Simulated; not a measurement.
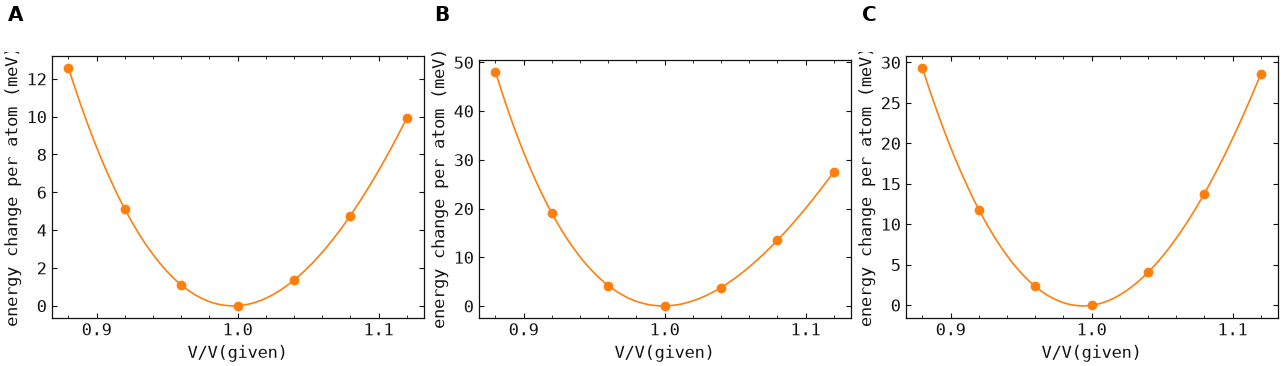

Each panel shows the energy change per atom against V/V(given) for one of these solids: Cd, P6_3/mmc (No. 194), 23.9 Å³/atom; Li, Pm-3m (No. 221), 21.4 Å³/atom; Lu, Fd-3m (No. 227), 53.2 Å³/atom.

Method: plane-wave DFT, scalar-relativistic PAW made under PBE with cores redone for the functional, no dispersion; the given relaxed cell is scaled uniformly, energy at zero smearing counts from the unscaled cell, pressure at the given Fermi-Dirac smearing is positive in compression. Level: revPBE, no spin polarisation.

### Which panel belongs to which solid?

A is Li (energy change per atom from 0.00 meV to 12.58 meV, V0 21.33 Å³/atom, B0 11.6 GPa); B is Cd (energy change per atom from 0.00 meV to 48.05 meV, V0 23.87 Å³/atom, B0 33.3 GPa); C is Lu (energy change per atom from 0.00 meV to 29.27 meV, V0 52.86 Å³/atom, B0 12.2 GPa).

Time and hardware: 21 timed runs behind this (revPBE equation of state) needed 0.41 to 9.8 s of wall time each (median 2 s), on 2 threads (processor not recorded). The program was a development build.
